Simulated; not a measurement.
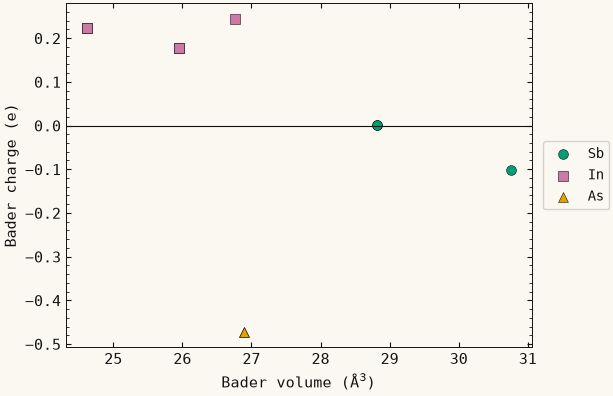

Bader charges of the atoms (positive: electrons lost), against the volumes of their basins.

Structure: In$_{5}$Sb$_{3}$As$_{2}$, space group P2/m, 10 atoms in the cell.

Method: DFT PBE, scalar-relativistic, plane waves, PAW, no spin polarisation, 6×8×6 k mesh, 420 eV cutoff, Gaussian smearing of 0.1 eV.

**Which way does charge flow, and how much?**

The Bader charges are In from +0.18 to +0.24 e, Sb from −0.10 to 0.00 e and As −0.47 e. Summed over the cell, In gives up most (1.0 e) and As takes most (0.9 e).

**Which atoms take the most room?**

Sb has the largest basins, 29.5 Å³ on average, and In the smallest, 25.6 Å³.

The structure is an invented one, so it need not be a known or stable phase.

Time and hardware: the PBE single point behind this (10 atoms in its input) took 3.4 min on 4 threads of Arm Neoverse V1, with a peak memory of 3.3 GiB. The host was shared, so the time is rough. The program was a development build.
